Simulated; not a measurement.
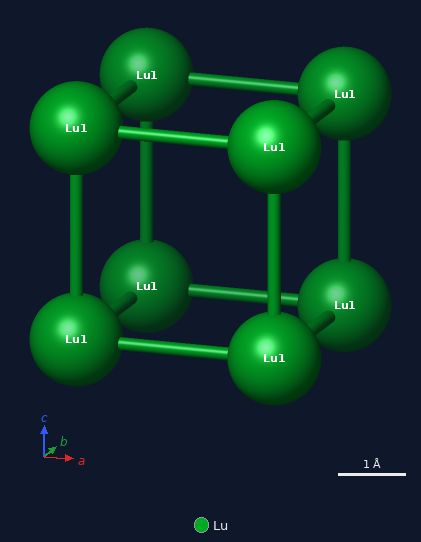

**Figure 1.** The structure as given in the input (ball-and-stick view of the cell of the calculation, seen slightly off an axis; atoms are numbered from 1 in the order of the input). Near neighbours in the crystal (not all of them lie inside the picture): Lu has 6 Lu at 3.16 to 3.30 Å.

# Lu: a failed or faulty run and its cure

System: Lu (P4/mmm, 1 atom in the cell).
Method of the first run: DFT, PBE, all-electron LAPW.

Text and figures count atoms from 1; the logs count them from 0 in places.

Input, the first run:
```yaml
crystal:
  lattice:
    - [3.1560324676, 0.0, 0.0]
    - [0.0, 3.1560324676, 0.0]
    - [0.0, 0.0, 3.2991138227]
  atoms:
    - { symbol: Lu, position: [0.0, 0.0, 0.0] }
kpoints:
  mp_grid: { grid: [13, 13, 13] }
scf:
  occupations: { method: fermi_dirac, width: 0.3 }
  n_extra_bands: 0
  max_iter: 60
hamiltonian:
  xc: pbe
  pseudopotentials: { kind: all_electron, lapw: { basis_error: 0.00025 } }
output:
  forces: true
  stress: true
  eigenvalues: true
```

Command:
```bash
dft run input.yaml --threads 1 --pin off --max-ram 2048MiB --backend cpu --events-out ev --progress --plain --runs-dir out
```

Hardware: 1 thread of Arm Neoverse V1, 24 GiB of memory available, shared host.

Output (the first run):
```
Error: inconsistent input (scf.n_extra_bands, scf.occupations.method): n_bands = 18 leaves no empty band above the 18 bands per channel that the deck's 35 electrons occupy, and the occupations search for the Fermi level (a smearing at a finite width, or tetrahedra): a level found among occupied bands alone can fill a metal as an insulator; raise scf.n_extra_bands until at least 19 bands are solved (omitted, it auto-derives to 23) (see scf.n_extra_bands in the input reference)
```

**Diagnose this run and give a change of the input that cures it.**

A setting was made wrong on purpose: too few bands (`scf.n_extra_bands` and `scf.occupations`). Smearing needs empty bands above the Fermi level. The program refused the input: “inconsistent input (scf.n_extra_bands, scf.occupations.method): n_bands = 18 leaves no empty band above the 18 bands per channel that the deck's 35 electrons occupy, and the occupations search for the Fermi level (a smearing at a finite width, or tetrahedra): a level found among occupied bands alone can fill a metal as an insulator …”

A run of the same system that converges differs from this input as follows (lines with − go, lines with + come):
```diff
-  occupations: { method: fermi_dirac, width: 0.3 }
-  n_extra_bands: 0
-  max_iter: 60
+  occupations: { method: fermi_dirac, width: 0.03 }
```

Output, shortened to warnings, some set-up lines, iterations and results (the second run):
```
Basis set: ecut = 249.7741336642037 eV, 273 PW (Γ), exchange–correlation at level 2
Symmetry: 16 space group operations
k-points: 196 of 2197
Initial density: superposition of atomic densities (chi_scale 0.1, normalization cell)
[...]
SCF iter   1: F=—  HF=-396242.269872 eV  |F-HF|=—  |Δ(HF+E_count)|=         —  Δρ=1.31e-2  dr2=1.09e-1  ethr=3.10e-4  ⟨swp⟩=2.7  Hψ=27225  notcnv=0
SCF iter   2: F=—  HF=-396242.305566 eV  |F-HF|=—  |Δ(HF+E_count)|=   3.57e-2  Δρ=7.06e-3  dr2=1.47e-2  ethr=3.10e-4  ⟨swp⟩=3.0  Hψ=13981  notcnv=0
SCF iter   3: F=—  HF=-396242.200686 eV  |F-HF|=—  |Δ(HF+E_count)|=   1.05e-1  Δρ=6.93e-3  dr2=2.71e-2  ethr=4.21e-5  ⟨swp⟩=3.0  Hψ=14105  notcnv=0
SCF iter   4: F=—  HF=-396242.195129 eV  |F-HF|=—  |Δ(HF+E_count)|=   5.56e-3  Δρ=3.47e-3  dr2=8.27e-3  ethr=4.21e-5  ⟨swp⟩=2.0  Hψ=13477  notcnv=0
SCF iter   5: F=—  HF=-396242.195124 eV  |F-HF|=—  |Δ(HF+E_count)|=   5.48e-6  Δρ=9.12e-4  dr2=5.58e-4  ethr=1.60e-6  ⟨swp⟩=2.0  Hψ=21485  notcnv=0
SCF iter   6: F=—  HF=-396242.195095 eV  |F-HF|=—  |Δ(HF+E_count)|=   2.83e-5  Δρ=2.70e-4  dr2=2.47e-5  ethr=1.59e-6  ⟨swp⟩=2.0  Hψ=12925  notcnv=0
SCF iter   7: F=—  HF=-396242.195100 eV  |F-HF|=—  |Δ(HF+E_count)|=   4.52e-6  Δρ=8.45e-5  dr2=2.54e-6  ethr=7.06e-8  ⟨swp⟩=2.0  Hψ=12924  notcnv=0
SCF iter   8: F=—  HF=-396242.195100 eV  |F-HF|=—  |Δ(HF+E_count)|=   1.84e-7  Δρ=1.59e-5  dr2=1.14e-7  ethr=7.26e-9  ⟨swp⟩=2.9  Hψ=13146  notcnv=0
SCF iter   9: F=-396242.195100 eV  HF=-396242.195100 eV  |F-HF|=1.94e-8  |Δ(HF+E_count)|=   6.40e-9  Δρ=4.76e-6  dr2=8.81e-9  ethr=3.25e-10  ⟨swp⟩=2.8  Hψ=13199  notcnv=0
SCF 1 converged in 9 iterations: F = -396242.195100 eV  dr2 = 8.81e-9
SCF converged after 9 iterations
Free energy (F): -396242.195100 eV
Harris-Foulkes:  -396242.195100 eV  (|F-HF|=1.94e-8)
Internal energy: -396242.188720 eV  (E = F + TS)
E sigma→0 (E₀):  -396242.191910 eV
Entropy (-TS):   -0.006380 eV (-6.380 meV/atom)
Fermi energy:    13.070715 eV
--- Per-component energies (eV) ---
  E_band       = -1774.511218
  E_kinetic    = 439508.309976
  E_xc         = -8208.266374
  E_electrostatic = -827542.232322  (all electrons and nuclei)
  E_smearing   = -0.006380  (= −TS)
  E_closure    = 0.000000  (closes the sum)
  E_atoms      = -396238.555643  (free atoms, spherical and without spin; not in F)
  Σ components = -396242.195100   (vs F -396242.195100, Δ=0.00e0)
  Basis errors (estimates in eV, not in F): energy 8.2e-5 per atom: plane waves 7.0e-5 (3.9e-5 summed), levels above the bands 2.8e-100, relativity 1.6e-8, radial functions 1.1e-5, core shells 2.8e-7; eigenvalues (radial functions only) 2.6e-7; not estimated: angular momenta, meshes, grids; target …
--- Forces (eV/Å), atoms counted from 1 ---
  atom   1  Lu    -0.00000000    -0.00000000     0.00000000
  max |Σ_I F_I| component: 2.76e-30 eV/Å
--- Stress (GPa, compression-positive) ---
        0.899838      -0.000000      -0.000000
       -0.000000       0.899838      -0.000000
       -0.000000      -0.000000      -1.648328
  P = ⅓ Tr σ = 0.0504 GPa (0.504 kbar)
```

The two runs side by side:

| quantity | the first run | the second run |
| --- | --- | --- |
| outcome | refused | converged |
| free energy per atom (eV) | – | −396242.1951 |
| pressure (GPa) | – | 0.05 |
| volume per atom (Å³) | – | 32.86 |
| largest force (eV/Å) | – | 0.000 |
| SCF iterations | – | 9 |
| irreducible k-points | – | 196 |
| plane waves at Γ | – | 273 |
